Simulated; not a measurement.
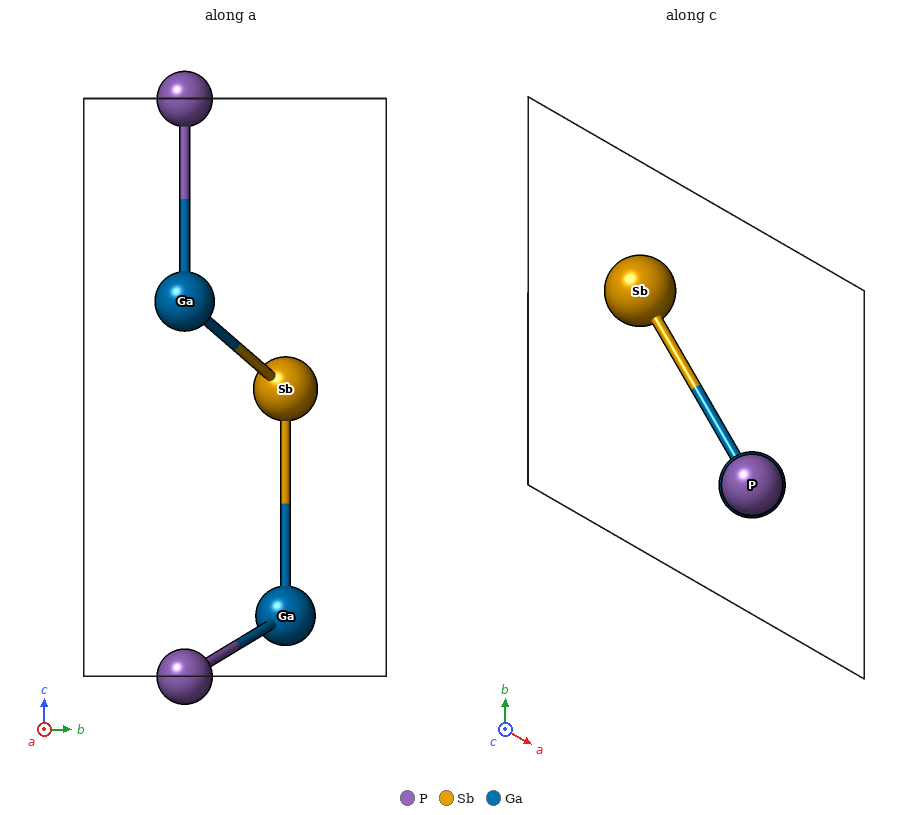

A ball-and-stick rendering, viewed along the a axis and along the c axis. The conventional unit cell is outlined; an atom on or near a face, edge or corner is repeated at each equivalent position.

Ga$_{2}$SbP, space group P3m1 (No. 156), a = 4.09 Å, b = 4.09 Å, c = 6.76 Å, α = 90.00°, β = 90.00°, γ = 120.00°.

Setup: difference of finished runs, DFT, PBE with spin-orbit coupling, plane waves, PAW; an energy cutoff of 420 eV.

**How large a gap does the method give, if there is one?**

A semiconductor at this level, with a gap of 0.11 eV.

Starting structure: a structure type filled with these elements by a generator (whether the compound takes this form wasn't checked). Earlier steps of the study, as a rule a relaxation of our own, may have changed the cell and positions, so they can lie some per cent off the listed ones. A calculation with the program used it as input.
